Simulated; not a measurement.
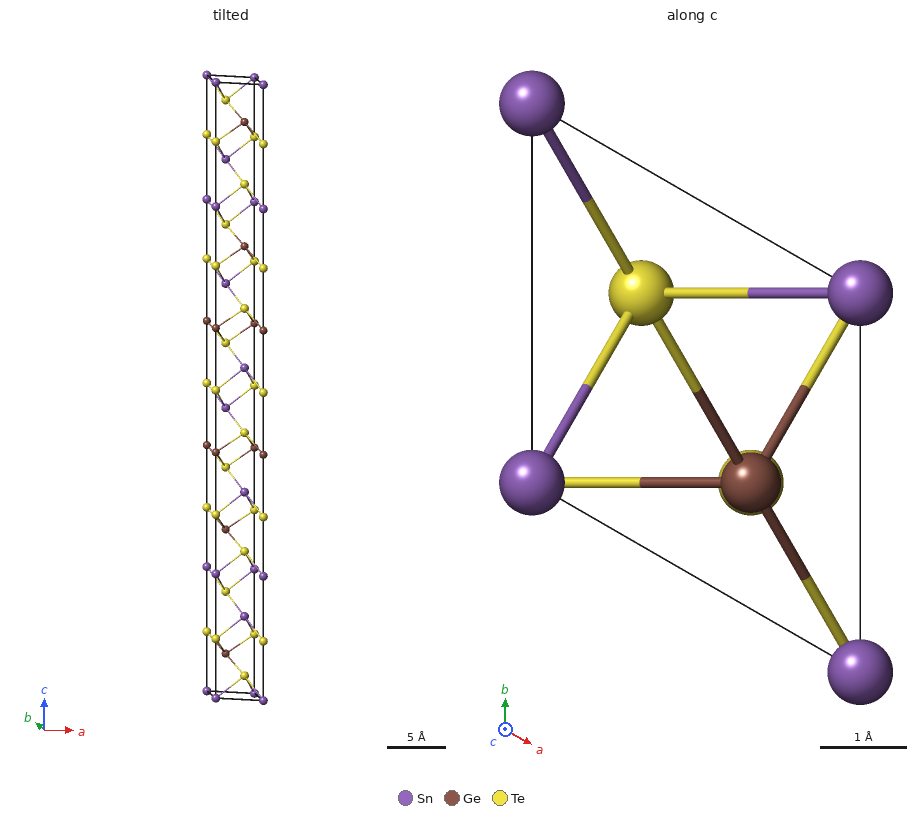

Figure: ball-and-stick view slightly off an axis and along the c axis. The edges of the conventional unit cell are marked.

Sn$_{3}$Ge$_{2}$Te$_{5}$, space group R-3m (No. 166), a = 4.413 Å, b = 4.413 Å, c = 54.279 Å, α = 90.00°, β = 90.00°, γ = 120.00°. The initial geometry was a structure type filled with these elements by a generator (whether the compound takes this form wasn't checked). Earlier steps of the study, as a rule a relaxation of our own, may have changed the cell and positions, so they can lie some per cent off the listed ones. The program was used for an electronic-structure calculation on it.

This one geometry was computed with an electronic-structure code (DFT, plane waves, PAW) at three levels of theory: r2SCAN, PBEsol and PBE.

Which level gives the highest pressure at this volume, and what does that say about its equilibrium volume?

Answer. Highest: PBE (0.0 GPa), which points to the largest equilibrium volume. Lowest, with the smallest volume: PBEsol (-2.5 GPa). Levels within 0.5 GPa of each other can't be told apart.

How does the band gap change with the level of theory?

Answer. PBEsol: a gap of 0.13 eV, indirect; PBE: a gap of 0.17 eV, indirect; r2SCAN: a gap of 0.26 eV, indirect.

Collect the results in a table.

Answer.
| level | cutoff (eV) | k-mesh of the run's cell | gap (eV) | pressure (GPa) |
| --- | --- | --- | --- | --- |
| r2SCAN | 500 | 12×12×12 | 0.26 | -0.9 |
| PBEsol | 420 | 12×12×12 | 0.13 | -2.5 |
| PBE | 420 | 12×12×12 | 0.17 | 0.0 |

Gaps are taken on the k-mesh, the band path or extra points of each run.

Wall time of the runs with 10 atoms in the input: PBE single point, 12 min; PBEsol single point, 12 min; r2SCAN single point, 22 min. They ran on 4 threads of Arm Neoverse N1. Launch command: `dft run input.yaml --threads 4 --pin off --max-ram 8192MiB --backend cpu --events-out ev --progress --plain --runs-dir out`. The times give a sense of scale, and aren't a controlled comparison. The hosts were shared, so the times are rough. The program was a development build.
